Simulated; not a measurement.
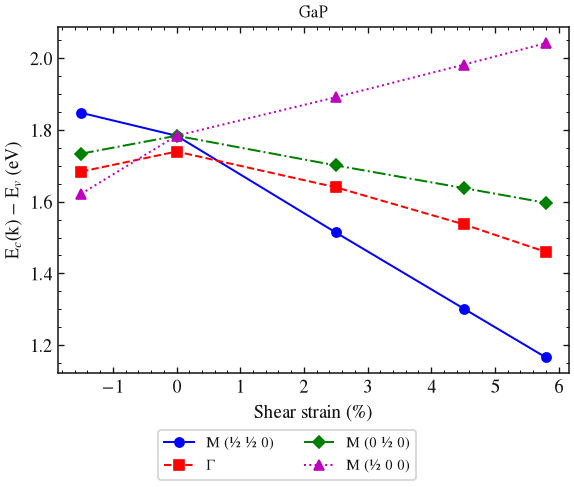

Lowest conduction level at each named k point, counted from the valence-band top at Γ.

System: wurtzite GaP, space group P6_3mc (No. 186), 4 atoms in the cell, relaxed with r2SCAN; unstrained, a = 3.842 Å, c = 6.337 Å (hexagonal axes). The cell is sheared in the xy plane (engineering strain), and the atoms are relaxed again with r2SCAN. Points keep the names of the unstrained cell; those that the strain makes unlike carry their reduced coordinates. Method: r2SCAN, built-in PAW set, no spin polarisation, no spin-orbit coupling, 12×12×4 k mesh, 500 eV cutoff, fixed occupations.

How does the strain split the M points of the conduction band?

Answer. Unstrained, the M points are equivalent. At +5.8 % the lowest conduction level is 1.17 eV at M (½ ½ 0), 1.60 eV at M (0 ½ 0) and 2.04 eV at M (½ 0 0) above the valence top, a splitting of 0.88 eV, or 151 meV for each 1 % of strain on average.

The values:
```
 strain  M (½ ½ 0) (eV)  Γ (eV)  M (0 ½ 0) (eV)  M (½ 0 0) (eV)
 −1.5 %            1.85    1.68            1.73            1.62
    0 %            1.78    1.74            1.78            1.78
 +2.5 %            1.51    1.64            1.70            1.89
+4.51 %            1.30    1.54            1.64            1.98
 +5.8 %            1.17    1.46            1.60            2.04
```

The strain splits the twofold valence top at Γ, and levels count from its highest part. The PAW data sets were made with another functional. LDA, GGA and most meta-GGA functionals understate gaps. The usual form of GaP is zincblende.

Timing: 5 timed runs behind this (r2SCAN single point; inputs of 4 atoms) took 10 to 46 s of wall time each (median 27 s), on 2 to 4 threads of Intel Xeon Platinum 8375C (Ice Lake) or Intel Xeon at 2.7 GHz (where recorded). Launch command of the longest: `dft run input.yaml --threads 2 --pin off --max-ram 2211MiB --backend cpu --events-out ev --progress --plain --runs-dir out`. Some hosts were shared, and the program was a development build.
